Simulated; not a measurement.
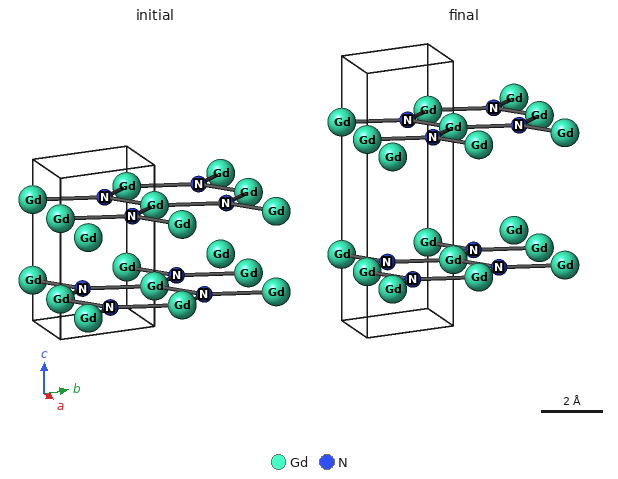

The structure of solid GdN (a generated structure, set up in P6_3/mmc) (coarse preliminary run) before (left) and after (right) a relaxation, at one scale.

A ball-and-stick model of the cell of the calculation, repeated 2 × 2 × 1 with one cell outlined, seen slightly off an axis.

These are results of an electronic-structure code, DFT PBE, scalar-relativistic, plane waves, PAW, not measurements. Settings: plane-wave cutoff 420 eV; k-point mesh 6 × 6 × 4; occupations gaussian; smearing width 0.1 eV; collinear spin; cell and atoms relaxed; force threshold 0.04 eV/Å; at most 70 steps.

### What changed between the two?

The run was cut off at its time limit before it had confirmed the relaxation, so the last structure need not be the relaxed one. Over 14 accepted moves (17 points after the start) the energy falls by 3.766 eV per cell of the calculation. All forces vanish by symmetry, so only the cell relaxes. The pressure goes from −6.03 to 0.04 GPa. The SCF was repeated 3 times at an unchanged geometry on a basis and grid sized afresh for the cell, which shifted the energy by 0.217 eV per cell of the calculation at most. The atoms keep their places relative to the cell (all moves are under 0.005 Å). The volume changes by +37.8 %, with a = b 4.196 → 3.845 Å (−8.3 %), c 5.362 → 8.800 Å (+64.1 %). Near-neighbour distances that change, for instance: Gd–Gd 2.681 → 4.400 Å, Gd–N 2.422 → 2.220 Å. The space group stays P6_3/mmc (No. 194). The run took 10 min on 1 thread of Intel(R) Xeon(R) Processor @ 2.50GHz (Skylake/Cascade Lake), on a shared host, peak memory 0.48 GiB.

Limits of the set-up: layers or molecules are held without a dispersion correction, so any spacing between them is unreliable.
